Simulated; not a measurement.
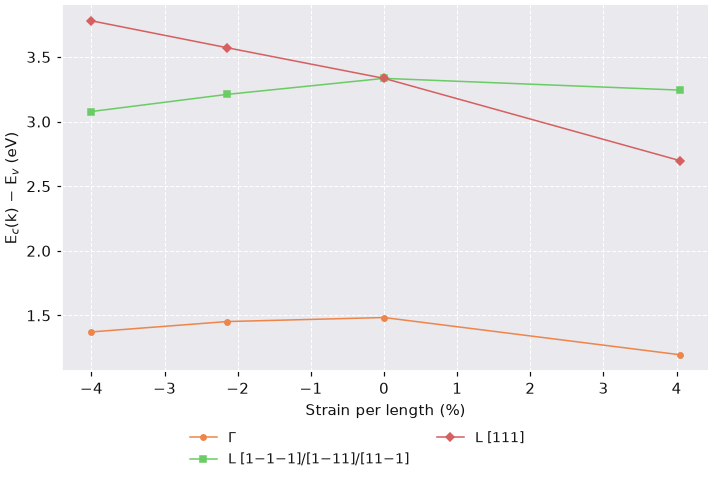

Lowest conduction level at each named k point, counted from the valence-band top at Γ.

System: zincblende CdSe, space group F-43m, 2 atoms in the primitive cell, relaxed with r2SCAN; unstrained, cubic a = 6.136 Å. The cell is strained biaxially in the (111) plane; the length along [111] and the atoms are relaxed again with r2SCAN. Points keep the names of the unstrained cell; those that the strain makes unlike carry their directions on the cubic axes x, y, z. HSE06, built-in PAW set, no spin polarisation, no spin-orbit coupling, 6×6×6 k mesh, 420 eV cutoff, fixed occupations.

**How does the strain split the L points of the conduction band?**

Unstrained, the L points are equivalent. At +4.04 % the lowest conduction level is 2.70 eV at L [111] and 3.24 eV at L [1−1−1]/[1−11]/[11−1] above the valence top, a splitting of 0.54 eV, or 135 meV for each 1 % of strain on average.

**Which of these conduction levels is lowest, and does that change?**

The lowest is the one at Γ, over the whole range, so among these points the gap stays direct.

The values:
| strain | Γ (eV) | L [1−1−1]/[1−11]/[11−1] (eV) | L [111] (eV) |
| --- | --- | --- | --- |
| −4 % | 1.37 | 3.08 | 3.78 |
| −2.15 % | 1.45 | 3.21 | 3.57 |
| 0 % | 1.48 | 3.33 | 3.33 |
| +4.04 % | 1.20 | 3.24 | 2.70 |

The strain splits the threefold valence top at Γ, and levels count from its highest part. Spin-orbit coupling is left out, which matters for Se. The PAW data sets were made with another functional. The k mesh is thin for exact exchange. The usual form of CdSe is wurtzite, though both occur.

Time and hardware: 4 timed runs behind this (HSE06 single point; inputs of 2 atoms) needed 53 s to 3.9 min of wall time each, on 2 to 4 threads of Intel Xeon at 2.7 GHz (where recorded). Launch command of the longest: `dft run input.yaml --threads 2 --pin off --max-ram 2211MiB --backend cpu --events-out ev --progress --plain --runs-dir out`. Some hosts were shared, and the program was a development build.
